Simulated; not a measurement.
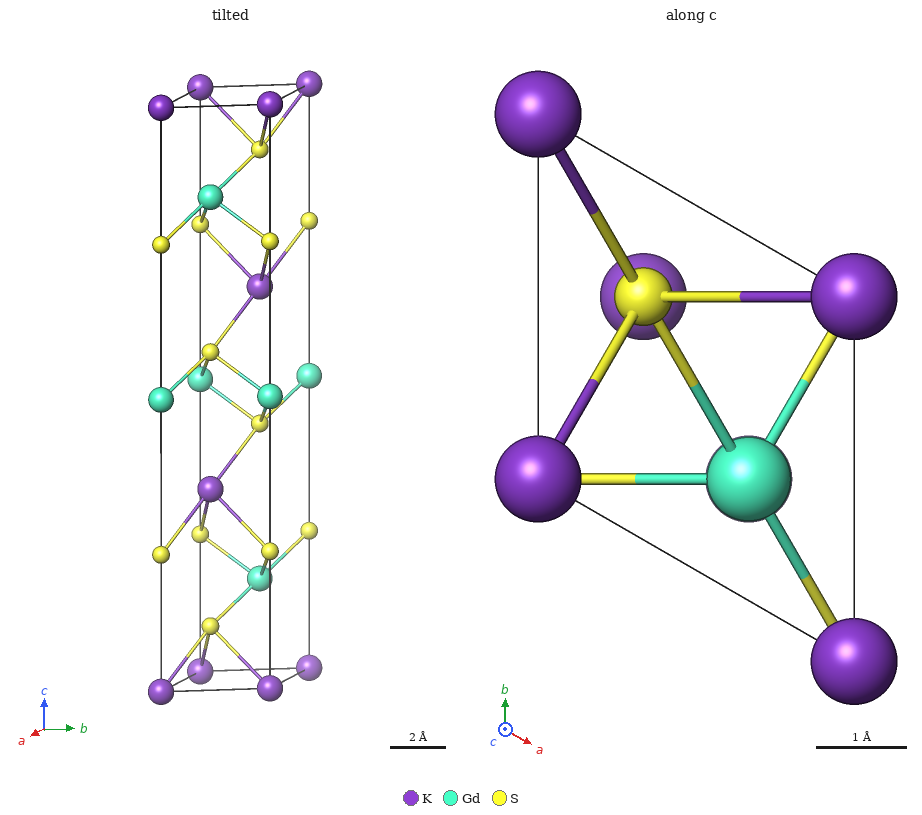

The image is a ball-and-stick drawing of a crystal, viewed slightly off an axis and along the c axis. One conventional unit cell is framed, with atoms on its boundary repeated. Cell: a = 4.06 Å, b = 4.06 Å, c = 21.94 Å, α = 90.00°, β = 90.00°, γ = 120.00°.

The picture shows a generated cell, made by putting these elements into a known structure type (the compound may or may not exist in this form); the geometry isn't optimised. It was the input of a calculation with the program.

**What is this?**

The structure is one of KGdS$_{2}$. Space group: R-3m (No. 166). Lattice: rhombohedral (trigonal R). The arrangement is known as α-NaFeO₂ type. The cell has 12 atoms, namely 3 K, 3 Gd, 6 S. Each K has six S in a distorted octahedral arrangement at about 3.2 Å. Each Gd has six S in an octahedral arrangement at about 2.8 Å. S bonds to three Gd and three K in a distorted octahedral arrangement (about 2.8 Å to Gd, 3.2 Å to K). With all bonds counted the structure is a three-dimensional framework. Leaving out the bonds to K, what remains is GdS2 layers parallel to (001).

Run with DFT, PAW plane waves, r2SCAN and these settings: a kinetic-energy cutoff of 500 eV, k-points about 0.30 Å⁻¹ apart, Fermi-Dirac smearing of 0.061 eV, collinear spins.

**Which atoms carry magnetic moments in this run, and how do they order?**

The state reached is antiferromagnetic. Sizes: Gd 7.0 μB; net moment 0.0 μB in the run's cell of 8 atoms.

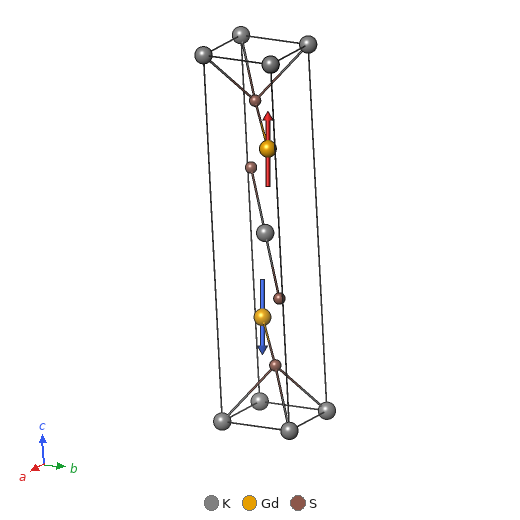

Site moments above 0.25 μB as arrows, small induced ones on non-metal atoms left out (red along the largest or up, blue against, purple across). The run's cell of 8 atoms is drawn in a reduced setting, so axes and origin can differ from the first picture.

**Classify it as metallic or gapped, with the value.**

A semiconductor at this level, with a gap of 2.52 eV on the k-mesh.

**What are the atomic charges by Bader's partition?**

K +0.81 e; Gd +1.94 e; S -1.37 e.

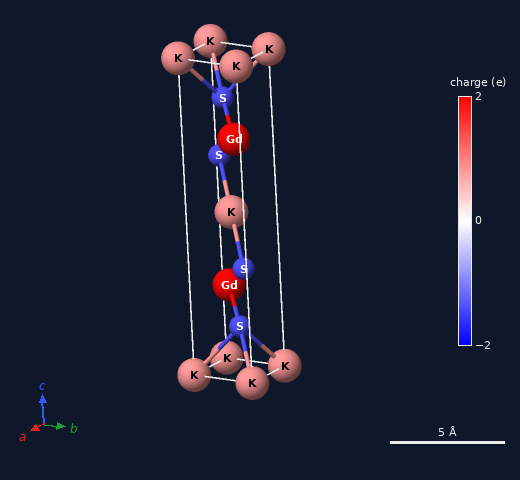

The atoms coloured by those charges. The run's cell of 8 atoms is drawn in a reduced setting, so axes and origin can differ from the first picture.

**Are forces and stress small enough to call this relaxed?**

No. The largest force is 0.10 eV/Å, on S. The pressure is 0.9 GPa, so the cell would expand.

The run behind this (8 atoms in its input) took 7.4 min of wall time on one thread (processor not recorded). The program was a development build.
